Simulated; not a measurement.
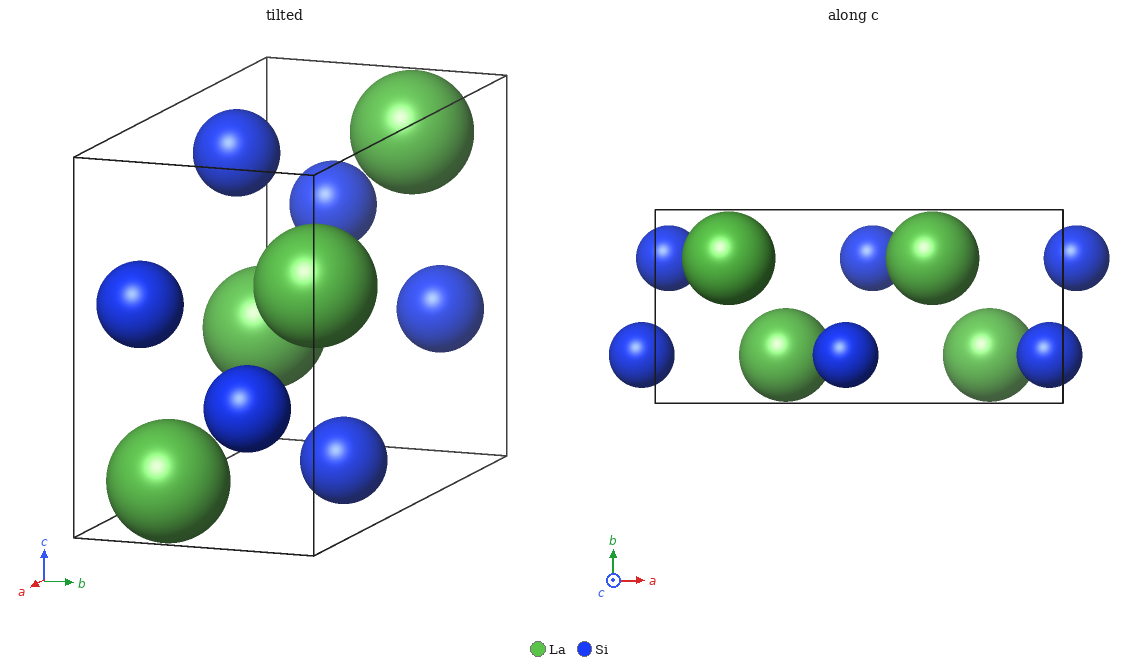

This spheres-only model is shown slightly off an axis and along the c axis. The wireframe shows the conventional unit cell.

LaSi, space group Pnma (No. 62), a = 8.454 Å, b = 4.011 Å, c = 6.059 Å, α = 90.00°, β = 90.00°, γ = 90.00°. The structure comes from a structure type known for this compound. Earlier steps of the study may have refined or changed the cell and positions. It was run through an electronic-structure code as a DFT input.

This one geometry was computed with an electronic-structure code (DFT, plane waves, PAW) at four levels of theory: PBEsol, r2SCAN, LDA and PBE with spin-orbit coupling.

> Which level gives the highest pressure at this volume, and what does that say about its equilibrium volume?

Highest: r2SCAN (0.5 GPa), which points to the largest equilibrium volume. Lowest, with the smallest volume: LDA (-4.1 GPa). Levels within 0.5 GPa of each other can't be told apart.

> How does the band gap change with the level of theory?

All levels give a metal.

> Collect the results in a table.

| level | cutoff (eV) | k-mesh of the run's cell | gap (eV) | pressure (GPa) |
| --- | --- | --- | --- | --- |
| PBEsol | 420 | 4×8×6 | metal | -2.5 |
| r2SCAN | 500 | 4×8×6 | metal | 0.5 |
| LDA | 420 | 4×8×6 | metal | -4.1 |
| PBE with spin-orbit coupling | 420 | 4×8×6 | metal | 0.0 |

Gaps are taken on the k-mesh, the band path or extra points of each run.

Wall time of the runs with 8 atoms in the input: PBEsol single point, 12 s; LDA single point, 12 s; r2SCAN single point, 29 s; PBE single point with spin-orbit coupling, 2.4 min. They ran on 4 threads of Arm Neoverse V1. This isn't a like-for-like benchmark. The hosts were shared with other jobs. The program was a development build.
